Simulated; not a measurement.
B2O3: band-structure calculation

The run: band-structure calculation of B2O3 (10 atoms in the cell). Method and program: DFT, r2SCAN+rVV10, plane waves, PAW, no spin polarisation.

The structure was built on a prototype by a generator. The geometry comes from this level: r2scan-rvv10. Figures and captions count atoms from 1; the log counts them from 0 in places.

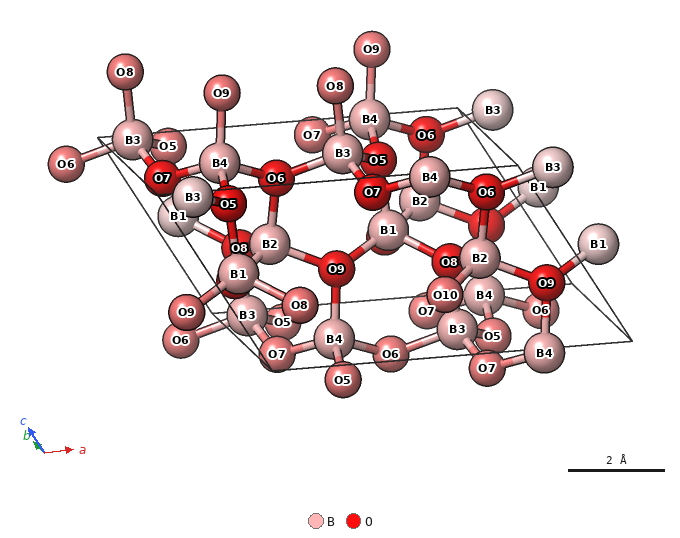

*The input geometry (ball-and-stick view of the cell 2 times as large as that of the calculation, set on its symmetry axes, seen at an oblique angle; neighbours outside the cell are drawn fainter; atoms are numbered from 1 in the order of the input).*

Near neighbours in the crystal (not all of them lie inside the picture): B has 4 O at 1.38 to 1.53 Å; O has 3 B at 1.49 to 1.53 Å; O has 2 B at 1.38 to 1.39 Å.

## Summary

| quantity | value |
| --- | --- |
| outcome | converged |
| space group (tolerance 0.01 Å) | Cc (9) |
| electrons treated | 48 |
| free energy | −4044.6683 eV |
| Fermi energy | 10.902 eV |
| gap on the k-point mesh | 8.56 eV |
| pressure | 0.00 GPa |
| largest force (length of the vector) | 0.002 eV/Å |
| hardware | 4 threads of AMD EPYC (Zen 5), 32 GiB of memory available, shared host |
| wall time | 9.2 s (CPU time 36 s) |
| peak memory | 0.83 GiB |

## Input file
```yaml
crystal:
  lattice:
    - [3.9319179626, -2.237985752, 0.0275048815]
    - [3.9319179626, 2.237985752, 0.0275048815]
    - [-2.5314107889, 0.0, 4.029139252]
  atoms:
    - { symbol: B, position: [0.9859501085, 0.1804327276, 0.5065237431] }
    - { symbol: B, position: [0.6852105985, 0.8041320869, 0.4971782189] }
    - { symbol: B, position: [0.1804327276, 0.9859501085, 0.0065237431] }
    - { symbol: B, position: [0.8041320869, 0.6852105985, 0.9971782189] }
    - { symbol: O, position: [0.0602141226, 0.297073897, 0.8817284339] }
    - { symbol: O, position: [0.8487935877, 0.8978756546, 0.8620744976] }
    - { symbol: O, position: [0.454690727, 0.7026004897, 0.8775391065] }
    - { symbol: O, position: [0.297073897, 0.0602141226, 0.3817284339] }
    - { symbol: O, position: [0.8978756546, 0.8487935877, 0.3620744976] }
    - { symbol: O, position: [0.7026004897, 0.454690727, 0.3775391065] }
kpoints:
  mp_grid: { grid: [8, 8, 8] }
  band_path:
    path:
      - [0.0, 0.0, 0.0]
      - [-0.361976527, 0.361976527, 0.0]
      - [-0.638023473, -0.361976527, 0.0]
      - [-0.5, -0.5, 0.0]
      - [-0.5, -0.5, 0.5]
      - [-0.7353758611, -0.2646241389, 0.5]
      - [-0.2646241389, 0.2646241389, 0.5]
      - [0.0, 0.0, 0.5]
      - [-0.5, 0.0, 0.5]
    npoints: 1
hamiltonian:
  xc: r2scan
  dispersion: rvv10
scf:
  occupations: { method: fermi_dirac, width: 0.03 }
  n_extra_bands: 6
output:
  forces: true
  stress: true
  eigenvalues: true
```

Run as:
```bash
dft run input.yaml --threads 4 --pin off --max-ram 4608MiB --backend cpu --events-out ev --progress --plain --runs-dir out
```

## Log
```
scf.n_extra_bands = 6 over 24 filled bands (N_el = 48.0): the run solves 30 bands
Engine: dft, x86_64-unknown-linux-gnu
Pseudopotentials: kind: paw
Pseudopotential: B, paw, valence charge 3, recommended cutoff 500 eV (meta_gga), B.paw
Pseudopotential: O, paw, valence charge 6, recommended cutoff 500 eV (meta_gga), O.paw
Functional definition: r2SCAN+rVV10
  parameter k0 = 0.174
  parameter k1 = 0.065
  parameter a1 = 4.9479
  exchange = r2scan_x(k0 = k0, k1 = k1, a1 = a1)
  correlation = r2scan_c + rvv10(11.95, 0.0093)
Crystal: 10 atoms, lattice volume = 71.221 Å³
Basis set: ecut = 500 eV, 1811 PW (Γ), exchange–correlation on 160×160×160 points (64 copies of the dense FFT grid, shifted against one another)
Bands: 30, of which v1, the nominal top of the filled ones, is band 24 counted from 1 (23 counted from 0)
Symmetry: 2 space group operations
Space group: Cc (ITA 9), of the structure as read, at distance tolerance 4.1e-5 Å
k-points: 150 of 512 (time reversal used)
Non-local potential: B, projectors of the file, l = 0: 2, l = 1: 2, l = 2: 1
Non-local potential: O, projectors of the file, l = 0: 2, l = 1: 2, l = 2: 1
PAW form: soft (Blöchl's): semilocal exchange-correlation on the pseudo side does not see the compensation charge
rVV10 density: all electrons in the spheres
PAW frozen core: B, regenerated for the run's functional (the file was generated under x = pbe(κ = 0.804, μ = 0.2195149727645171), c = pbe(β = 0.06672455060314922))
PAW frozen core: O, regenerated for the run's functional (the file was generated under x = pbe(κ = 0.804, μ = 0.2195149727645171), c = pbe(β = 0.06672455060314922))
PAW one-centre angular grid: B, 302 points (default); XC on 160 Gauss nodes
PAW one-centre angular grid: O, 302 points (default); XC on 160 Gauss nodes
Initial density: superposition of atomic densities (neutral atoms: chi_scale 0, normalization atom), corrected by the library's trained network
Initial wavefunctions: pseudopotential atomic-orbital guess
Functional: x = r2scan, c = r2scan + rvv10(b = 11.95, C = 0.0093); τ floored in thin density (d = 2e-4 eV/Å³)
SCF iter   1: F=—  HF=-4044.208803 eV  |F-HF|=—  |Δ(HF+E_count)|=         —  Δρ=1.24e-2  dr2=9.01e-2  dr2_τ=1.20e0  ethr=1.77e-3  ⟨swp⟩=7.0  Hψ=22338  notcnv=0
preconditioner: auto → none  [insulator: Δε(μ)=8.576 eV  Ē_g=19.716 eV  σ=0.030 eV  W_gap=1.00  n_scr=14 (ndim 8)  ℏωp=30.5 eV  f_vac=0.009  D(μ)=0.00/eV (n_scr^D=0)  ε∞_Penn≈3.4]
SCF iter   2: F=—  HF=-4044.666108 eV  |F-HF|=—  |Δ(HF+E_count)|=   4.57e-1  Δρ=6.66e-3  dr2=1.15e-2  dr2_τ=2.43e-3  ethr=1.88e-4  ⟨swp⟩=3.0  Hψ=10653  notcnv=0  defer=220
SCF iter   3: F=—  HF=-4044.668186 eV  |F-HF|=—  |Δ(HF+E_count)|=   2.08e-3  Δρ=2.13e-3  dr2=1.48e-3  dr2_τ=2.81e-4  ethr=2.39e-5  ⟨swp⟩=3.0  Hψ=8560  notcnv=0  defer=220
SCF iter   4: F=—  HF=-4044.668325 eV  |F-HF|=—  |Δ(HF+E_count)|=   1.39e-4  Δρ=7.96e-4  dr2=3.10e-4  dr2_τ=5.82e-5  ethr=3.09e-6  ⟨swp⟩=2.0  Hψ=7280  notcnv=0  defer=220
SCF iter   5: F=—  HF=-4044.668251 eV  |F-HF|=—  |Δ(HF+E_count)|=   7.39e-5  Δρ=1.99e-4  dr2=9.85e-6  dr2_τ=1.88e-6  ethr=6.46e-7  ⟨swp⟩=2.0  Hψ=7279  notcnv=0  defer=220
SCF iter   6: F=—  HF=-4044.668254 eV  |F-HF|=—  |Δ(HF+E_count)|=   2.61e-6  Δρ=5.05e-5  dr2=1.02e-6  dr2_τ=1.07e-7  ethr=2.05e-8  ⟨swp⟩=2.0  Hψ=7510  notcnv=0  defer=220
SCF iter   7: F=-4044.668254 eV  HF=-4044.668254 eV  |F-HF|=6.21e-9  |Δ(HF+E_count)|=   3.81e-7  Δρ=9.90e-6  dr2=2.33e-8  dr2_τ=4.75e-9  ethr=2.08e-10  ⟨swp⟩=9.8  Hψ=22796  notcnv=0
SCF 1 converged in 7 iterations: F = -4044.668254 eV  dr2 = 2.33e-8
  greatest PAW one-centre occupation: 0.874 electrons in one spin orbital (limit 2), on the O atom at site 9 (counted from 0), in its partial waves of l = 0
NSCF: frozen V_eff on 9 k-points
SCF converged after 7 iterations
Free energy (F): -4044.668254 eV
Harris-Foulkes:  -4044.668254 eV  (|F-HF|=6.21e-9)
Internal energy: -4044.668254 eV  (E = F + TS)
E sigma→0 (E₀):  -4044.668254 eV
Fermi energy:    10.902187 eV
--- Per-component energies (eV) ---
  E_band       = -110.118348
  E_kinetic    = 1271.245329
  E_local      = -2268.318610  (includes V_loc(G=0)·N_el)
  E_nonlocal   = 328.899001
  E_hartree    = 774.349082
  E_xc         = -563.820058
  E_vxc        = -799.230728  (∫ρ·V_xc dr)
  E_paw        = -1286.046162  (= ΣΔE_a)
  E_vpaw       = -240.748455  (= ΣTr[D̂ρ^β])
  E_aug_tail   = 0.004727  (compensation charges beyond the density's cutoff)
  E_vtau       = 49.334279  (kinetic-family band-sum trace: ∫τ·v_τ [+ j·A + Jᵃ·Aᵃ] dr)
  E_ewald      = -2300.716150
  E_core_change = -0.265414  (= ΣΔE_core)
  E_smearing   = -0.000000  (= −TS)
  E_closure    = 0.000000  (closes the sum)
  Σ components = -4044.668254   (vs F -4044.668254, Δ=0.00e0)
--- Forces (eV/Å), atoms counted from 1 ---
  atom   1  B     -0.00064010    -0.00063002    -0.00074700
  atom   2  B      0.00009773     0.00010246     0.00030753
  atom   3  B     -0.00064010     0.00063002    -0.00074700
  atom   4  B      0.00009773    -0.00010246     0.00030753
  atom   5  O     -0.00028238    -0.00129644    -0.00028210
  atom   6  O      0.00068341     0.00088305     0.00151689
  atom   7  O      0.00016860     0.00132468    -0.00079982
  atom   8  O     -0.00028238     0.00129644    -0.00028210
  atom   9  O      0.00068341    -0.00088305     0.00151689
  atom  10  O      0.00016860    -0.00132468    -0.00079982
  max |Σ_I F_I| component: 5.45e-5 eV/Å
--- Stress (GPa, compression-positive) ---
       -0.002347      -0.000000       0.002326
       -0.000000      -0.001964      -0.000000
        0.002306      -0.000000       0.002127
  P = ⅓ Tr σ = -0.0007 GPa (-0.007 kbar)
--- Band table (eV; the first three rows and the last of 150) ---
  k-point 0: bands = ["-17.0692", "-14.1808", "-13.6914", "-13.6501", "-12.9363", "-12.5774", "-4.2454", "-4.1184", "-3.5298", "-1.1271", "-0.9647", "-0.3766", "0.1976", "0.9711", "1.3295", "2.7150", "3.3356", "4.1059", "4.5159", "4.5638", "5.4591", "5.4755", "5.8509", "6.5863", "15.1431", "16.3963", "16.7903", "17.4217", "18.0684", "18.5795"]
  k-point 1: bands = ["-16.9920", "-14.3669", "-13.6971", "-13.6578", "-12.8847", "-12.5823", "-4.0777", "-4.0508", "-3.3770", "-1.3458", "-0.6619", "-0.6372", "0.4228", "0.9417", "1.2597", "2.5141", "3.3129", "4.0390", "4.5072", "4.5801", "5.3950", "5.4482", "5.8114", "6.4499", "15.4313", "16.5618", "16.5666", "17.7324", "17.9437", "18.6216"]
  k-point 2: bands = ["-16.7645", "-14.8173", "-13.7079", "-13.6771", "-12.7929", "-12.5974", "-3.8712", "-3.7641", "-2.8259", "-1.5074", "-1.0101", "-0.2478", "0.5728", "0.8230", "1.0980", "1.9240", "3.3830", "3.9875", "4.4889", "4.5948", "5.1326", "5.3942", "5.6937", "6.1835", "15.9447", "16.5001", "16.9432", "17.6952", "18.3132", "18.4899"]
  k-point 149: bands = ["-15.6866", "-15.6866", "-14.0493", "-14.0493", "-12.7040", "-12.7040", "-3.2879", "-3.2879", "-1.5976", "-1.5976", "-0.4610", "-0.4610", "0.6483", "0.6483", "1.2698", "1.2698", "3.1400", "3.1400", "3.7497", "3.7497", "5.4880", "5.4880", "5.9904", "5.9904", "15.5771", "15.5771", "17.3800", "17.3800", "19.1090", "19.1090"]
```

## File bands.tsv
```
# k_distance	band_0	band_1	band_2	band_3	band_4	band_5	band_6	band_7	band_8	band_9	band_10	band_11	band_12	band_13	band_14	band_15	band_16	band_17	band_18	band_19	band_20	band_21	band_22	band_23	band_24	band_25	band_26	band_27	band_28	band_29
# fermi_ev = 10.902187
# lock_threshold_ev = 1e-6
# [0, 0, 0] at k_distance = 0.000000
# [-0.361976527, 0.361976527, 0] at k_distance = 1.016256
# [-0.638023473, -0.361976527, 0] at k_distance = 2.146718
# [-0.5, -0.5, 0] at k_distance = 2.534222
# [-0.5, -0.5, 0.5] at k_distance = 3.310547
# [-0.7353758611, -0.2646241389, 0.5] at k_distance = 3.971369
# [-0.2646241389, 0.2646241389, 0.5] at k_distance = 4.914428
# [0, 0, 0.5] at k_distance = 5.657365
# [-0.5, 0, 0.5] at k_distance = 6.501929
# levels_relative_to = fermi_ev
# free_energy_ev = -4044.668254
# largest_residual_norms_ev = 6.407e-4 7.282e-4 5.363e-4 5.009e-4 3.330e-4 2.992e-4 1.068e-3 1.077e-3 7.389e-4 7.049e-4 5.621e-4 5.830e-4 9.290e-4 7.404e-4 8.100e-4 7.351e-4 5.512e-4 5.367e-4 3.897e-4 5.028e-4 6.508e-4 5.566e-4 4.201e-4 3.779e-4 1.055e-3 1.183e-3 7.737e-4 1.207e-3 1.020e-3 1.333e-3
0.000000	-27.971375	-25.082956	-24.593606	-24.552249	-23.838494	-23.479580	-15.147549	-15.020561	-14.432000	-12.029309	-11.866837	-11.278822	-10.704613	-9.931058	-9.572688	-8.187222	-7.566553	-6.796280	-6.386260	-6.338430	-5.443049	-5.426695	-5.051248	-4.315857	4.240897	5.494080	5.888071	6.519527	7.166237	7.677305
1.016256	-26.775488	-26.206699	-25.037604	-24.844776	-24.011112	-23.583000	-13.925135	-13.471086	-12.855868	-12.283078	-12.176650	-11.913766	-10.391904	-9.355641	-9.245489	-8.963234	-8.623652	-7.548347	-6.949151	-6.442759	-6.331291	-5.750912	-5.574930	-4.678702	5.010158	5.547177	6.286240	6.465595	7.123213	8.052430
2.146718	-26.775488	-26.206699	-25.037604	-24.844776	-24.011112	-23.583000	-13.925135	-13.471086	-12.855868	-12.283078	-12.176650	-11.913766	-10.391904	-9.355641	-9.245489	-8.963234	-8.623652	-7.548347	-6.949151	-6.442759	-6.331291	-5.750912	-5.574930	-4.678702	5.010158	5.547177	6.286240	6.465595	7.123213	8.052430
2.534222	-26.621162	-26.359561	-25.103431	-25.010612	-23.729880	-23.605911	-13.835504	-13.314512	-12.798207	-12.658667	-11.995152	-11.831013	-10.353880	-9.811302	-9.437584	-8.749550	-8.417896	-7.794465	-7.096763	-6.606820	-6.475594	-5.781261	-5.208209	-4.411768	5.281375	6.221479	6.378683	6.495384	7.141583	7.864220
3.310547	-26.588820	-26.588820	-24.951464	-24.951464	-23.606188	-23.606188	-14.190085	-14.190085	-12.499788	-12.499788	-11.363159	-11.363159	-10.253925	-10.253925	-9.632436	-9.632436	-7.762150	-7.762150	-7.152446	-7.152446	-5.414226	-5.414226	-4.911797	-4.911797	4.674942	4.674942	6.477822	6.477822	8.206825	8.206825
3.971369	-26.426682	-26.426682	-25.085293	-25.085293	-23.768574	-23.768574	-13.451200	-13.451200	-12.440659	-12.440659	-11.689705	-11.689705	-10.276110	-10.276110	-9.721103	-9.721103	-8.201099	-8.201099	-6.539424	-6.539424	-5.804342	-5.804342	-5.281462	-5.281462	5.423147	5.423147	6.698654	6.698654	7.770348	7.770348
4.914428	-26.426682	-26.426682	-25.085293	-25.085293	-23.768574	-23.768574	-13.451200	-13.451200	-12.440659	-12.440659	-11.689705	-11.689705	-10.276110	-10.276110	-9.721103	-9.721103	-8.201099	-8.201099	-6.539424	-6.539424	-5.804342	-5.804342	-5.281462	-5.281462	5.423147	5.423147	6.698654	6.698654	7.770348	7.770348
5.657365	-26.823399	-26.823399	-24.614754	-24.614754	-23.564444	-23.564444	-14.415271	-14.415271	-12.456846	-12.456846	-11.423623	-11.423623	-10.695843	-10.695843	-9.912816	-9.912816	-6.761098	-6.761098	-6.469400	-6.469400	-6.169068	-6.169068	-5.101994	-5.101994	5.426372	5.426372	6.834560	6.834560	7.814410	7.814410
6.501929	-26.645807	-26.156223	-25.426108	-24.628269	-24.034823	-23.672418	-13.765490	-13.137788	-12.860160	-11.953221	-11.502329	-11.240598	-11.059538	-10.472214	-9.599350	-9.317058	-8.537629	-7.976362	-6.960172	-6.613473	-6.015620	-5.613892	-5.176975	-5.060666	5.506088	6.115254	6.420936	6.640310	7.401617	8.059512
```

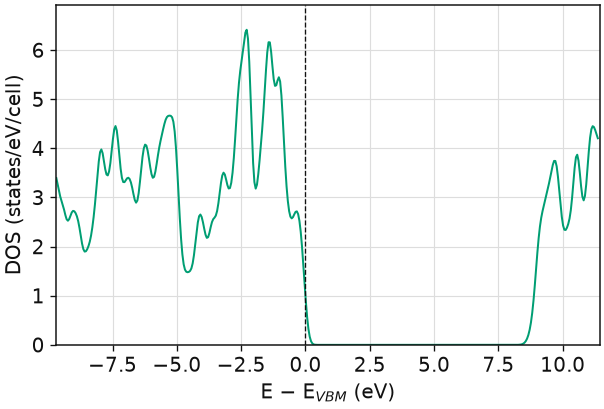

*Density of states (the curve is built from the levels of the k mesh with Gaussians 0.3 eV wide, which also blur the band edges), with energies from the valence-band top.*

There is a gap of 8.56 eV on the k-point mesh. Small ripples come from the finite k-point mesh.
